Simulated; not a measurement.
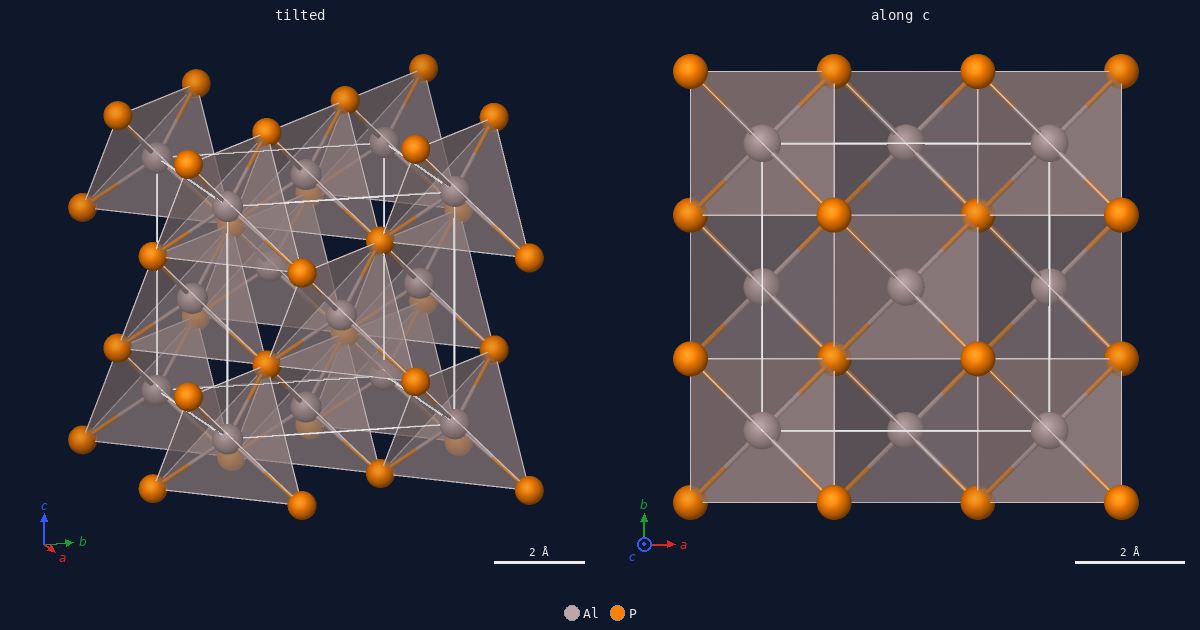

The image is a polyhedral drawing of a crystal, viewed slightly off an axis and along the c axis. The frame is the conventional unit cell; atoms at its boundary are shown with their periodic copies. Some atoms of the next cells are drawn as well.

AlP, zinc blende (sphalerite type), space group F-43m (No. 216), a = 5.290 Å, b = 5.290 Å, c = 5.290 Å, α = 90.00°, β = 90.00°, γ = 90.00°. Provenance: a structure type filled with these elements by a generator (whether the compound takes this form wasn't checked). The cell was then strained or its atoms displaced on purpose. It was run through an electronic-structure code as a DFT input.

This one geometry was computed with an electronic-structure code (DFT, plane waves, PAW) at three levels of theory: HSE06, r2SCAN and PBE. It was relaxed with r2SCAN and then strained.

How does the band gap change with the level of theory?

PBE: a gap of 1.38 eV, indirect; r2SCAN: a gap of 1.71 eV, indirect; HSE06: a gap of 2.06 eV, indirect.

Collect the results in a table.

| level | cutoff (eV) | k-mesh of the run's cell | gap (eV) | pressure (GPa) |
| --- | --- | --- | --- | --- |
| HSE06 | 420 | 6×6×6 | 2.06 | 11.6 |
| r2SCAN | 500 | 8×8×8 | 1.71 | 11.8 |
| PBE | 420 | 8×8×8 | 1.38 | 12.9 |

Gaps are taken on the k-mesh, the band path or extra points of each run.

Wall times with 2 atoms in the input: PBE single point, 0.48 s; r2SCAN single point, 0.97 s; HSE06 single point, 9.5 s. They ran on 4 threads (processor not recorded). Each time covers all that its run computed. The program was a development build.
